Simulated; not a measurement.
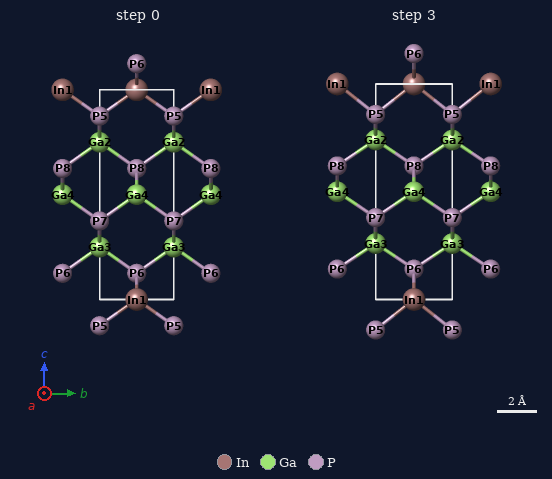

The structure of solid InGa3P4 (a generated structure, set up in P-4m2) (coarse preliminary run) before (left) and after (right) a relaxation, at one scale.

A ball-and-stick model of the cell of the calculation, seen along the a axis.

All numbers below come from DFT PBE, scalar-relativistic, plane waves, PAW. Settings: plane-wave cutoff 420 eV; k-point mesh 4 × 4 × 2; occupations gaussian; smearing width 0.1 eV; no spin polarisation; cell and atoms relaxed; force threshold 0.04 eV/Å; at most 70 steps.

Describe what moved and what it gained.

The largest moves relative to the cell, 0.18 Å, are those of P5 and P6. P5 goes along −c. Largest moves by element: P 0.18 Å, Ga 0.11 Å. In stays in place. Cell: a = b 3.849 → 3.982 Å (+3.5 %), c 10.887 → 11.193 Å (+2.8 %). Volume +10.1 %. Some distances before and after: In1–P5 2.357 → 2.542 Å, Ga2–P8 2.357 → 2.402 Å, Ga2–P5 2.357 → 2.393 Å. Among the angles between lasting bonds that change: In1–P5–In1 109.5° → 103.1°, P5–In1–P5 109.5° → 103.1°, P5–In1–P6 109.5° → 112.7°. The space group stays P-4m2 (No. 115). The energy falls by 102 meV per atom in 2 accepted moves (3 points after the start). The largest force component goes from 2.2 to 0.016 eV/Å. Pressure: 9.77 GPa at the start and 0.06 GPa at the end. At 1 point the geometry stayed and the basis and grid were re-selected for the new cell (energy shift of 0.6 meV per atom at most each time).

The PBE cell relaxation behind this (8 atoms in its input) needed 20 s (wall time) on one thread of Intel Xeon 6975P-C (Granite Rapids), with a peak memory of 0.46 GiB. Command: `dft run input.yaml --threads 1 --pin off --max-ram 2560MiB --backend cpu --events-out ev --progress --plain --runs-dir out`. The host was shared with other jobs. The program was a development build.
